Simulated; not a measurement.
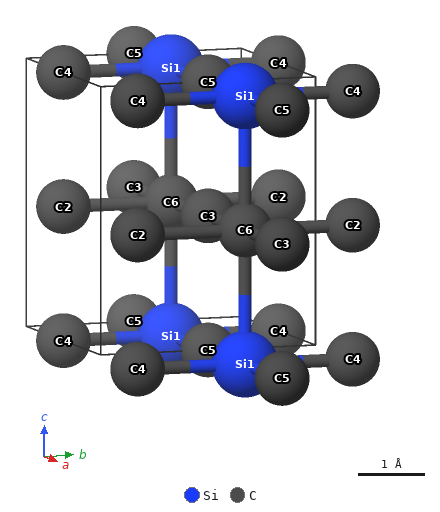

Solid SiC5 (a generated structure, set up in P4/mmm) (coarse preliminary run), before the relaxation. The picture is a ball-and-stick view of the cell of the calculation, repeated 2 × 1 × 1 with one cell outlined, seen slightly off an axis.

All numbers below come from DFT PBE, scalar-relativistic, plane waves, PAW.

The input:
```yaml
crystal:
  lattice:
    - [3.47507181, 0.0, 0.0]
    - [0.0, 3.47507181, 0.0]
    - [0.0, 0.0, 4.13551622]
  atoms:
    - { symbol: Si, position: [0.5, 0.5, 0.0] }
    - { symbol: C, position: [0.5, 0.0, 0.5] }
    - { symbol: C, position: [0.0, 0.5, 0.5] }
    - { symbol: C, position: [0.5, 0.0, 0.0] }
    - { symbol: C, position: [0.0, 0.5, 0.0] }
    - { symbol: C, position: [0.5, 0.5, 0.5] }
basis:
  ecutwfc: 420
kpoints:
  mp_grid: { grid: [6, 6, 4] }
hamiltonian:
  xc: pbe
scf:
  occupations: { method: gaussian, width: 0.1 }
  lower_state_search: "off"
output:
  forces: true
  stress: true
  eigenvalues: true
relax:
  adjacent_minimum: "off"
  f_tol: 0.04
  max_steps: 70
  cell: { stress_tol: 0.4 }
```

Command:
```bash
dft run input.yaml --threads 1 --pin off --max-ram 2560MiB --backend cpu --events-out ev --progress --plain --runs-dir out
```

**Where does the relaxation end?**

No atom moves by more than 0.005 Å relative to the cell. The volume changes by +5.4 %, with a = b 3.475 → 3.834 Å (+10.3 %), c 4.136 → 3.582 Å (−13.4 %). Among the contacts that change: Si1–C6 2.068 → 1.791 Å, C2–C6 1.738 → 1.917 Å, Si1–C4 1.738 → 1.917 Å. The space group stays P4/mmm (No. 123). The energy falls by 1.437 eV per cell of the calculation in 8 accepted moves (10 points after the start). All forces vanish by symmetry, so only the cell relaxes. Pressure: 15.58 GPa at the start and −0.12 GPa at the end. The SCF was repeated twice at an unchanged geometry on a basis and grid sized afresh for the cell, which shifted the energy by 52.4 meV per cell of the calculation at most.

Final geometry:

```xyz
6
Lattice="3.8340 0.0000 0.0000 0.0000 3.8340 0.0000 0.0000 0.0000 3.5823" Properties=species:S:1:pos:R:3 pbc="T T T"
Si    1.9170    1.9170    0.0000
C     1.9170    3.8340    1.7911
C     3.8340    1.9170    1.7911
C     1.9170    3.8340    0.0000
C     3.8340    1.9170    0.0000
C     1.9170    1.9170    1.7911
```

The end point in the same view:

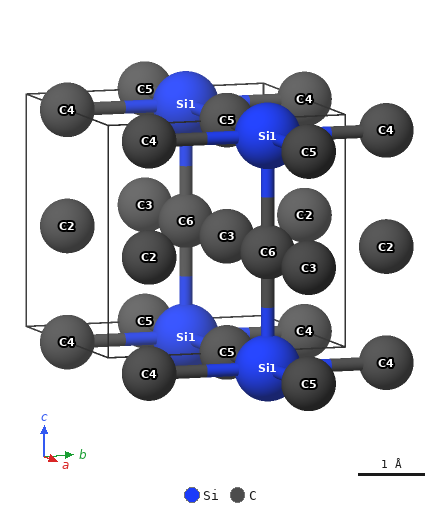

Limits of the set-up: the k-point mesh may be coarse for a cell with partly filled bands.

Time and hardware: the PBE cell relaxation behind this (6 atoms in its input) took 30 s on one thread of Intel Xeon at 2.7 GHz, with a peak memory of 0.35 GiB. The host was shared with other jobs. The program was a development build.
